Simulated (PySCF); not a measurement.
# C$_{2}$H$_{4}$O$_{2}$ (SMILES CC(=O)O): what the fields show

Input file:

```
{"job": {"kind": "uv", "xc": "PBE0", "basis": "def2-SVPD", "nstates": 6, "ntriplets": 2}, "charge": 0, "multiplicity": 1}
C     -0.957572    -0.057799    -0.118174
C      0.486545     0.327931     0.021146
O      0.928922     1.441383    -0.048789
O      1.264672    -0.741780     0.241993
H     -1.283426    -0.557317     0.791035
H     -1.560160     0.826951    -0.296529
H     -1.062631    -0.756291    -0.944732
H      2.192708    -0.473666     0.329486
```

Command:

```sh
OMP_NUM_THREADS=1 python probes_run.py task.json out
```

Geometry: GFN2-xTB.

All numbers below come from PySCF 2.14.0, PBE0/def2-SVPD, SCF density, gas phase.

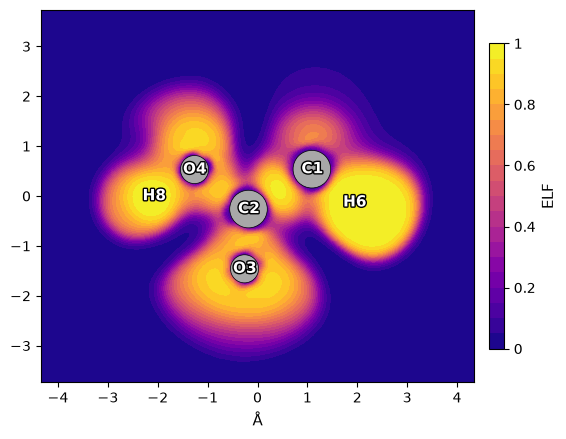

Figure 1. Electron localisation function on the plane of atoms C2, C1 and H6. Grey discs cover the atomic cores.

Read the bonding off the picture.

Answer. The plane passes through C, O and H nuclei.
C–O (1.20 Å): the ELF peaks at about 0.85 between the atoms: a multiple bond.
C–C (1.50 Å): the ELF peaks at about 0.95 between the atoms: localised, covalent bonding.
O–H (0.97 Å): the ELF climbs to about 1 towards the hydrogen, as it does in any bond to H; a covalent bond by its length.
C–O (1.34 Å): the ELF peaks at about 0.90 between the atoms; a polar covalent bond.
C–H (1.09 Å): the ELF climbs to about 1 towards the hydrogen; a covalent bond by its length.
The ELF also peaks beside O3 and O4, away from the bonds: lone-pair regions.

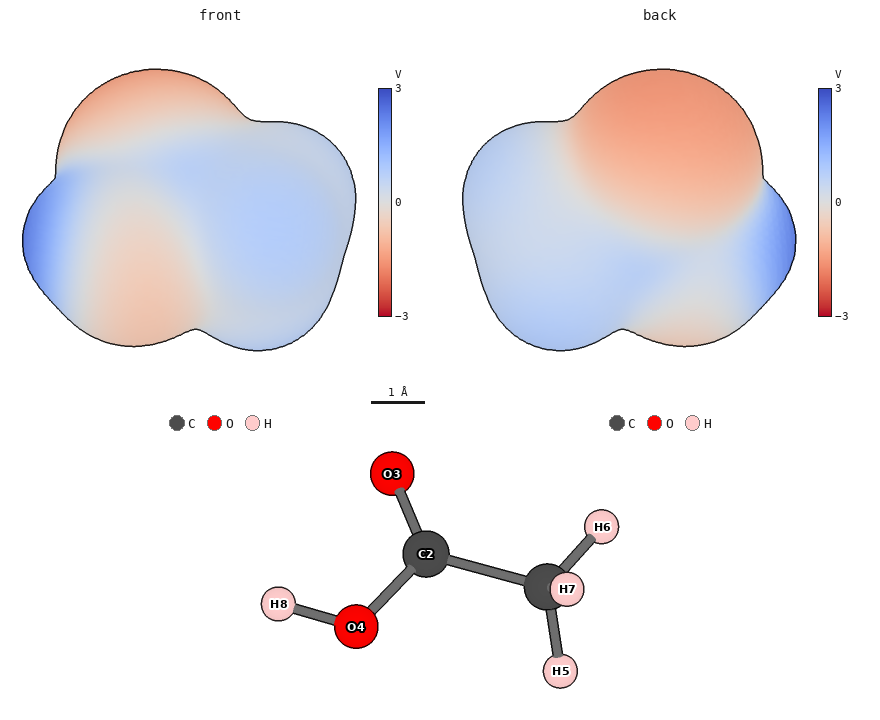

Figure 2. The electrostatic potential painted on the density surface at 0.001 e/bohr³, seen from the front and from behind; the colour scale runs from red (negative) to blue (positive). The bare structure is drawn below in the same view.

Describe the electrostatic potential map.

Answer. The most negative region (about −1.5 V) lies over O3, the most positive (about +2.2 V) over H8. O3 is a likely acceptor of a hydrogen bond.

Timing: the TDDFT PBE0/def2-SVPD run behind this (8 atoms in its input) took 3.5 s (wall time) on one thread of AMD EPYC 9R45, with a peak memory of 0.5 GiB. The host was shared with other jobs, which can slow a run.
